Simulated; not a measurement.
CoSn3

```
Sn Co
1.0
     6.95861    0.00000    0.00000
     0.00000    6.95861    0.00000
     0.00000    0.00000    6.95861
Sn Co
12 4
Cartesian
  1.7397 1.7397 1.7397
  5.2190 5.2190 1.7397
  5.2190 1.7397 5.2190
  1.7397 5.2190 5.2190
  5.2190 1.7397 1.7397
  1.7397 5.2190 1.7397
  1.7397 1.7397 5.2190
  5.2190 5.2190 5.2190
  3.4793 0.0000 0.0000
  0.0000 3.4793 0.0000
  0.0000 0.0000 3.4793
  3.4793 3.4793 3.4793
  0.0000 0.0000 0.0000
  3.4793 3.4793 0.0000
  3.4793 0.0000 3.4793
  0.0000 3.4793 3.4793
```

Space group Fm-3m; started from the BiF3 (D0_3) prototype, which need not be the ambient phase; spin-polarised.

All numbers below come from DFT PBEsol, scalar-relativistic, plane waves, PAW.

Core electrons are frozen (PAW), and the valence fields are smoothed inside the atomic spheres.

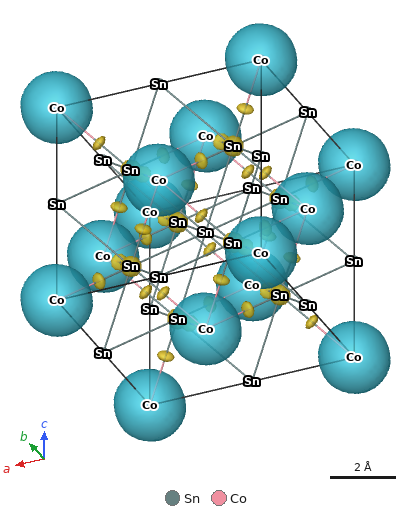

Figure 1. Isosurfaces of the spin density at +0.008 (yellow) and −0.008 e/Å³ (cyan), seen at an oblique angle. Sticks mark near contacts.

Question: Describe the spin distribution.

Answer: The largest spin moments sit on Co: −1.0 μB (×4) in one cell of 16 atoms: parallel main moments, as the calculation's own cell holds one site of this kind. The cell of the calculation (4 atoms) carries 0.8 μB of net spin moment.

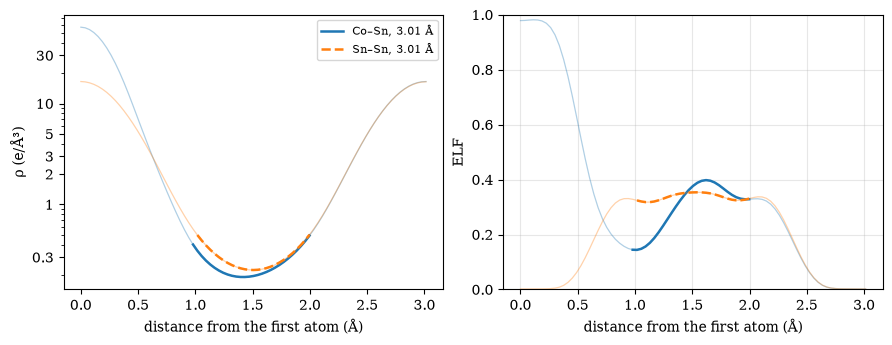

Figure 2. Valence pseudo-density and ELF along straight lines between neighbouring atoms. Thin, pale parts lie inside the atomic spheres.

Question: Compare the contacts.

Answer: Co–Sn (3.01 Å): the density is about 0.2 e/Å³ at the midpoint; the ELF is about 0.40 at the midpoint.
Sn–Sn (3.01 Å): ρ at the midpoint is about 0.22 e/Å³; the ELF is about 0.35 at the midpoint.

Question: Metal or insulator at this level of theory?

Answer: It is gapless in this calculation (a metal or semimetal).

Cost: a run of the PBEsol cell relaxation behind this (4 atoms in its input) took 92 s on one thread of Arm Neoverse V2, with a peak memory of 0.54 GiB. Command: `dft run input.yaml --threads 1 --pin off --max-ram 2560MiB --backend cpu --events-out ev --progress --plain --runs-dir out`. The host was shared with other jobs. The program was a development build.
